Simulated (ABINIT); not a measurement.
# NdO (Fm-3m) in ABINIT: single point with PBEsol+U

Aim: the single point of NdO with PBEsol+U.

All numbers are computed with ABINIT 10.8.3 (patched build); they aren't measurements. Logs are shortened: lines on timing, memory, paths and dates and some standing lists are left out, and cuts for length are marked. The log counts tension as positive stress, the text compression.

**1. The structure**

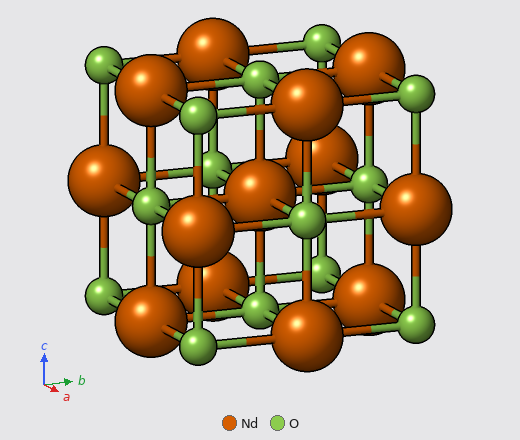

The structure, seen slightly off an axis (neodymium orange, oxygen green).

The cell comes from a database or a generator and needn't be the stable form of this composition.

**2. Single point, PBEsol+U, collinear spin, ferromagnetic start**

Contents of run.abi:

```
# Pseudopotentials
pp_dirpath "./"
pseudos "Nd.GGA_PBE-JTH.xml, O.GGA_PBE-JTH.xml"

# Structure
acell 6.4106878651 6.4106878651 6.4106878651
rprim
     0.0000000000     0.7071067812     0.7071067812
     0.7071067812     0.0000000000     0.7071067812
     0.7071067812     0.7071067812     0.0000000000
ntypat 2
znucl 60 8
natom 2
typat 1 2
xred
     0.5000000000     0.5000000000     0.5000000000
     0.0000000000     0.0000000000     0.0000000000

# Plane-wave basis
ecut 23.0
pawecutdg 45.0
pawxcdev 0

# k points
kptopt 1
ngkpt 7 7 7
nshiftk 1
shiftk 0.0 0.0 0.0

# Exchange and correlation
ixc -116133

# Bands and occupations
nband 18
occopt 7
tsmear 0.00183747

# Spin
nsppol 2
spinat
     0.0000000000     0.0000000000     3.0000000000
     0.0000000000     0.0000000000     0.0000000000

# DFT+U
usepawu 1
lpawu 3 -1
upawu 4.0 0.0 eV
jpawu 0.0 0.0 eV

# SCF cycle
nstep 100
tolvrs 1.0e-9

# Output
iomode 3
prtwf 0
prtden 0
prteig 0
prtebands 0
enunit 1
```

Potentials or basis: JTH PAW PBE v2.0.

Run with:

```console
$ abinit run.abi > log 2>&1
```

run.abo:

```text
.Version 10.8.3 of ABINIT
 Symmetries : space group Fm -3 m (#225); Bravais cF (face-center cubic)
================================================================================
 Values of the parameters that define the memory need of the present run
     intxc =       0    ionmov =       0      iscf =      17    lmnmax =      32
     lnmax =       8     mgfft =      30  mpssoang =       4    mqgrid =    3001
     natom =       2  nloc_mem =       2    nspden =       2   nspinor =       1
    nsppol =       2      nsym =      48    n1xccc =       1    ntypat =       2
    occopt =       7   xclevel =       2
       mpw =         998          nfft =       27000          nkpt =          20
 PAW method is used; the additional fine FFT grid is defined by:
   mgfftf=        40    nfftf =     64000
================================================================================
================================================================================

--------------------------------------------------------------------------------
------------- Echo of variables that govern the present computation ------------
--------------------------------------------------------------------------------
 -outvars: echo values of preprocessed input variables --------
            acell      6.4106878651E+00  6.4106878651E+00  6.4106878651E+00 Bohr
              amu      1.44240000E+02  1.59994000E+01
             ecut      2.30000000E+01 Hartree
           enunit           1
              ixc     -116133
         kptrlatt        7    0    0      0    7    0      0    0    7
          kptrlen      4.48748151E+01
            lpawu           3      -1
            natom           2
            nband          18
            ngfft          30      30      30
          ngfftdg          40      40      40
             nkpt          20
           nspden           2
           nsppol           2
            nstep         100
             nsym          48
           ntypat           2
           occopt           7
        pawecutdg      4.50000000E+01 Hartree
         pawxcdev           0
           prtden           0
        prtebands           0
           prteig           0
            prtwf           0
            rprim      0.0000000000E+00  7.0710678120E-01  7.0710678120E-01
                       7.0710678120E-01  0.0000000000E+00  7.0710678120E-01
                       7.0710678120E-01  7.0710678120E-01  0.0000000000E+00
          spgroup         225
           spinat      0.0000000000E+00  0.0000000000E+00  3.0000000000E+00
                       0.0000000000E+00  0.0000000000E+00  0.0000000000E+00
           tolvrs      1.00000000E-09
           tsmear      1.83747000E-03 Hartree
            typat      1  2
            upawu      1.46997289E-01  0.00000000E+00 Hartree
          usepawu           1
           useylm           1
           xangst      2.3987819184E+00  2.3987819184E+00  2.3987819184E+00
                       0.0000000000E+00  0.0000000000E+00  0.0000000000E+00
            xcart      4.5330408616E+00  4.5330408616E+00  4.5330408616E+00
                       0.0000000000E+00  0.0000000000E+00  0.0000000000E+00
             xred      5.0000000000E-01  5.0000000000E-01  5.0000000000E-01
                       0.0000000000E+00  0.0000000000E+00  0.0000000000E+00
            znucl       60.00000    8.00000

================================================================================

 chkinp: Checking input parameters for consistency.

================================================================================
== DATASET  1 ==================================================================

--- !DatasetInfo
iteration_state: {dtset: 1, }
dimensions: {natom: 2, nkpt: 20, mband: 18, nsppol: 2, nspinor: 1, nspden: 2, mpw: 998, }
cutoff_energies: {ecut:  23.0, pawecutdg:  45.0, }
electrons: {nelect:   2.00000000E+01, charge:   0.00000000E+00, occopt:   7.00000000E+00, tsmear:   1.83747000E-03, }
meta: {optdriver: 0, ionmov: 0, optcell: 0, iscf: 17, paral_kgb: 0, }
...

 Real(R)+Recip(G) space primitive vectors, cartesian coordinates (Bohr,Bohr^-1):
 R(1)=  0.0000000  4.5330409  4.5330409  G(1)= -0.1103012  0.1103012  0.1103012
 R(2)=  4.5330409  0.0000000  4.5330409  G(2)=  0.1103012 -0.1103012  0.1103012
 R(3)=  4.5330409  4.5330409  0.0000000  G(3)=  0.1103012  0.1103012 -0.1103012
 Unit cell volume ucvol=  1.8629401E+02 bohr^3
 Angles (23,13,12)=  6.00000000E+01  6.00000000E+01  6.00000000E+01 degrees

 Coarse grid specifications (used for wave-functions):

 getcut: wavevector=  0.0000  0.0000  0.0000  ngfft=  30  30  30
[... 114 lines left out ...]
  Sum:                 9.716597     6.391337     16.107933     3.325260
 Total magnetization (from the atomic spheres):                3.325260
 Total magnetization (exact up - dn):                          3.580166

 ---------- DFT+U DATA ---------------------------------------------------

 ====== For Atom     1, occupations for correlated orbitals. lpawu =   3

 Atom   1. Occ. for lpawu and for spin  1 =   3.30559
 Atom   1. Occ. for lpawu and for spin  2 =   0.04822
 => On atom   1,  local Mag. for lpawu is       -3.257364

 == Occupation matrix for correlated orbitals:

 Occupation matrix for spin  1
     0.49081    0.00000    0.37565    0.00000    0.00000    0.00000    0.00000
     0.00000    0.94268    0.00000    0.00000    0.00000    0.00000    0.00000
     0.37565    0.00000    0.29682    0.00000    0.00000    0.00000    0.00000
     0.00000    0.00000    0.00000    0.78179    0.00000    0.00000    0.00000
     0.00000    0.00000    0.00000    0.00000    0.29682    0.00000   -0.37565
     0.00000    0.00000    0.00000    0.00000    0.00000    0.00585    0.00000
     0.00000    0.00000    0.00000    0.00000   -0.37565    0.00000    0.49081

 Occupation matrix for spin  2
     0.00881    0.00000    0.00389    0.00000    0.00000    0.00000    0.00000
     0.00000    0.00138    0.00000    0.00000    0.00000    0.00000    0.00000
     0.00389    0.00000    0.00680    0.00000    0.00000    0.00000    0.00000
     0.00000    0.00000    0.00000    0.01183    0.00000    0.00000    0.00000
     0.00000    0.00000    0.00000    0.00000    0.00680    0.00000   -0.00389
     0.00000    0.00000    0.00000    0.00000    0.00000    0.00379    0.00000
     0.00000    0.00000    0.00000    0.00000   -0.00389    0.00000    0.00881

================================================================================

 ----iterations are completed or convergence reached----

 Mean square residual over all n,k,spin=   14.065E-08; max=  50.169E-06
 reduced coordinates (array xred) for    2 atoms
       0.500000000000      0.500000000000      0.500000000000
       0.000000000000      0.000000000000      0.000000000000
 rms dE/dt=  0.0000E+00; max dE/dt=  0.0000E+00; dE/dt below (all hartree)
    1       0.000000000000      0.000000000000      0.000000000000
    2       0.000000000000      0.000000000000      0.000000000000

 cartesian coordinates (angstrom) at end:
    1      2.39878191840693     2.39878191840693     2.39878191840693
    2      0.00000000000000     0.00000000000000     0.00000000000000

 cartesian forces (hartree/bohr) at end:
    1     -0.00000000000000    -0.00000000000000    -0.00000000000000
    2     -0.00000000000000    -0.00000000000000    -0.00000000000000
 frms,max,avg= 0.0000000E+00 0.0000000E+00   0.000E+00  0.000E+00  0.000E+00 h/b

 cartesian forces (eV/Angstrom) at end:
    1     -0.00000000000000    -0.00000000000000    -0.00000000000000
    2     -0.00000000000000    -0.00000000000000    -0.00000000000000
 frms,max,avg= 0.0000000E+00 0.0000000E+00   0.000E+00  0.000E+00  0.000E+00 e/A
 length scales=  6.410687865100  6.410687865100  6.410687865100 bohr
              =  3.392389922122  3.392389922122  3.392389922122 angstroms
 Fermi (or HOMO) energy (eV) =   8.03062   Average Vxc (eV)= -12.23775
 Eigenvalues (   eV  ) for nkpt=  20  k points, SPIN UP:
 kpt#   1, nband= 18, wtk=  0.00292, kpt=  0.0000  0.0000  0.0000 (reduced coord)
 -29.31656  -11.45932   -9.56579   -9.56579   -9.56579    3.12834    3.12834    3.12834
   6.12782    8.51864    8.51864    8.51864    9.05369    9.05369    9.05369    9.28329
  11.56855   11.56855
 prteigrs : prtvol=0 or 1, do not print more k-points.

 Eigenvalues (   eV  ) for nkpt=  20  k points, SPIN DOWN:
 kpt#   1, nband= 18, wtk=  0.00292, kpt=  0.0000  0.0000  0.0000 (reduced coord)
 -27.82269  -11.48542   -8.32180   -8.32180   -8.32180    3.48527    3.48527    3.48527
   9.71812    9.71812    9.71812   10.05869   11.78924   12.68742   12.68742   13.12466
  13.12466   13.12466
 prteigrs : prtvol=0 or 1, do not print more k-points.

--- !EnergyTerms
iteration_state     : {dtset: 1, }
comment             : Components of total free energy in Hartree
kinetic             :  1.92348169328755E+01
hartree             :  1.10605498159786E+01
xc                  : -9.07459640484032E+00
Ewald energy        : -6.87597555329172E+01
psp_core            :  7.46890973368129E+00
local_psp           : -3.28988773837925E+01
PAW spherical_terms : -9.48492641736396E-01
internal            : -7.39174454807511E+01
'-kT*entropy'       : -8.98255403933586E-05
total_energy        : -7.39175353062915E+01
total_energy_eV     : -2.01139860357043E+03
...

--- !EnergyTermsDC
iteration_state     : {dtset: 1, }
comment             : '"Double-counting" decomposition of free energy'
band_energy         : -3.41795428364651E+00
Ewald energy        : -6.87597555329172E+01
psp_core            :  7.46890973368129E+00
xc_dc               : -8.27601337980264E+00
PAW spherical_terms : -9.32634130971920E-01
internal            : -7.39174475936570E+01
'-kT*entropy'       : -8.98255403933586E-05
total_energy_dc     : -7.39175374191974E+01
total_energy_dc_eV  : -2.01139866106553E+03
...

--- !EnergyTermsWithPAWCore
iteration_state     : {dtset: 1, }
comment             : 'Components of total free energy, including PAW core contributions'
Total energy        : -9.69580884408804E+03
Total energy DC     : -9.69580884620095E+03
Total energy (eV)   : -2.63836399423678E+05
Total energy DC (eV): -2.63836399481173E+05
...

 Cartesian components of stress tensor (hartree/bohr^3)
  sigma(1 1)= -9.28180084E-04  sigma(3 2)=  0.00000000E+00
  sigma(2 2)= -9.28180084E-04  sigma(3 1)=  0.00000000E+00
  sigma(3 3)= -9.28180084E-04  sigma(2 1)=  0.00000000E+00

-Cartesian components of stress tensor (GPa)         [Pressure=  2.7308E+01 GPa]
- sigma(1 1)= -2.73080009E+01  sigma(3 2)=  0.00000000E+00
- sigma(2 2)= -2.73080009E+01  sigma(3 1)=  0.00000000E+00
- sigma(3 3)= -2.73080009E+01  sigma(2 1)=  0.00000000E+00

== END DATASET(S) ==============================================================
================================================================================

 -outvars: echo values of variables after computation  --------
            acell      6.4106878651E+00  6.4106878651E+00  6.4106878651E+00 Bohr
           etotal     -7.3917537419E+01
            fcart     -0.0000000000E+00 -0.0000000000E+00 -0.0000000000E+00
                      -0.0000000000E+00 -0.0000000000E+00 -0.0000000000E+00
            rprim      0.0000000000E+00  7.0710678120E-01  7.0710678120E-01
                       7.0710678120E-01  0.0000000000E+00  7.0710678120E-01
                       7.0710678120E-01  7.0710678120E-01  0.0000000000E+00
           strten     -9.2818008421E-04 -9.2818008421E-04 -9.2818008421E-04
                       0.0000000000E+00  0.0000000000E+00  0.0000000000E+00
           xangst      2.3987819184E+00  2.3987819184E+00  2.3987819184E+00
                       0.0000000000E+00  0.0000000000E+00  0.0000000000E+00
             xred      5.0000000000E-01  5.0000000000E-01  5.0000000000E-01
                       0.0000000000E+00  0.0000000000E+00  0.0000000000E+00
 Calculation completed.
```

Wall time 57 s (1 thread of Intel Xeon 6975P-C (Granite Rapids), shared host); peak memory 0.16 GiB.

What came out:

- Free energy: -2011.3987 eV
- Pressure: 27.3 GPa
- Band gap on the k mesh: none (metal or under the smearing width)
- Net moment: 3.58 μB per cell
- Site moments: Nd +3.41; O -0.08 μB
- Valence electrons inside the program's atomic spheres: Nd 11.54; O 4.57

Eigenvalues of the final occupation matrices:
```csv
site,spin,trace,eigenvalues
atom 1,1,3.31,0.01 0.01 0.01 0.78 0.78 0.78 0.94
atom 1,2,0.05,0.00 0.00 0.00 0.00 0.01 0.01 0.01
```

Caveat: the magnetic or orbital state may not be the lowest; the PAW data sets were made with another functional, which shifts forces and pressure a little; spin-orbit coupling is left out, which moves the levels of the heavy elements. The state reached can hang on the start; a lower one may exist.
